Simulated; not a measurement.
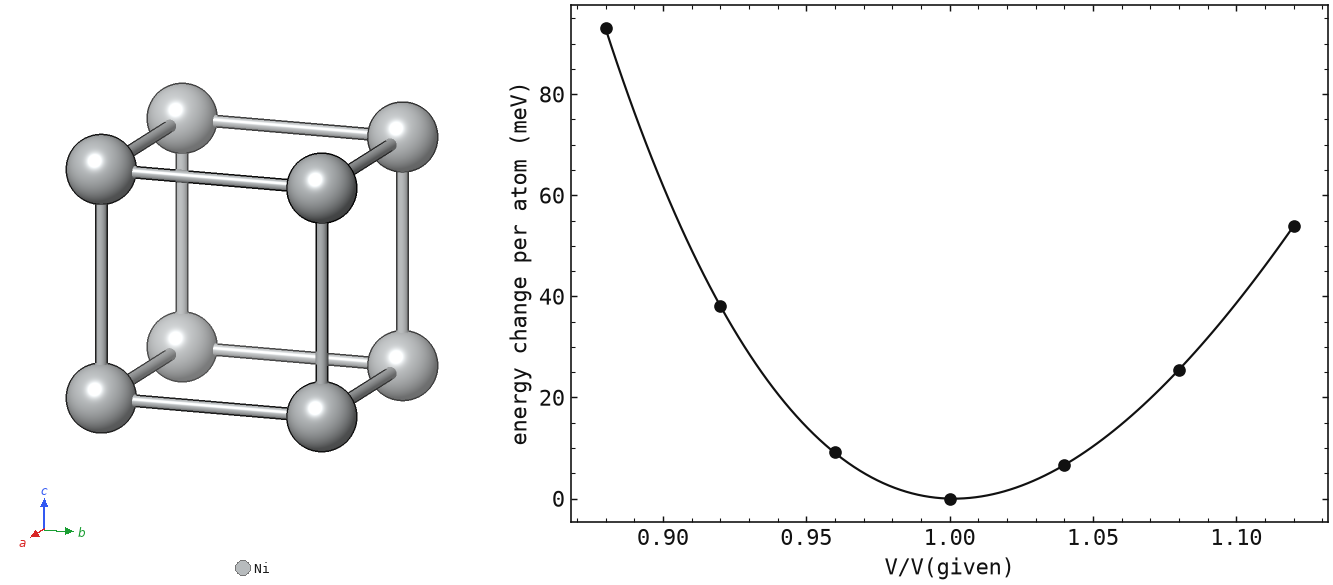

The plot gives the computed energy change per atom against V/V(given) for Ni, space group Pm-3m (No. 221). The conventional cell is drawn beside the plot.

Starting cell:
```yaml
crystal:
  lattice:
    - [2.35509, 0.00000, 0.00000]
    - [0.00000, 2.35509, 0.00000]
    - [0.00000, 0.00000, 2.35509]
  atoms:
    - { symbol: Ni, position: [0.00000, 0.00000, 0.00000] }
```

Computed with an electronic-structure code: plane-wave DFT, scalar-relativistic PAW made under PBE with cores redone for the functional, no dispersion; the given relaxed cell is scaled uniformly, energy at zero smearing counts from the unscaled cell, pressure at the given Fermi-Dirac smearing is positive in compression. Level: RPBE, spin-polarised. The state reached is ferromagnetic.

- wave cutoff: 420 eV
- smearing width: 0.05 eV
- k mesh: 15×15×15

V(given) is 13.06 Å³/atom.

From this curve and the settings, what does the calculation give for the pressure and largest site moment at the same points?

The pressure falls from 21.81 GPa at V/V(given) 0.88 to −10.09 GPa at 1.12, and changes sign near 1.00. The largest site moment rises from 0.43 μB at V/V(given) 0.88 to 0.85 μB at 1.12.

| V/V(given) | pressure (GPa) | largest site moment (μB) |
| --- | --- | --- |
| 0.88 | 21.81 | 0.43 |
| 0.92 | 12.74 | 0.48 |
| 0.96 | 5.73 | 0.56 |
| 1.00 | 0.38 | 0.67 |
| 1.04 | −3.99 | 0.73 |
| 1.08 | −7.27 | 0.82 |
| 1.12 | −10.09 | 0.85 |

Keep in mind: search for a lower magnetic state is off.

Cost: 7 timed runs behind this (RPBE equation of state) took 2.4 to 5 s of wall time each (median 2.8 s), on 2 threads (processor not recorded). The program was a development build.
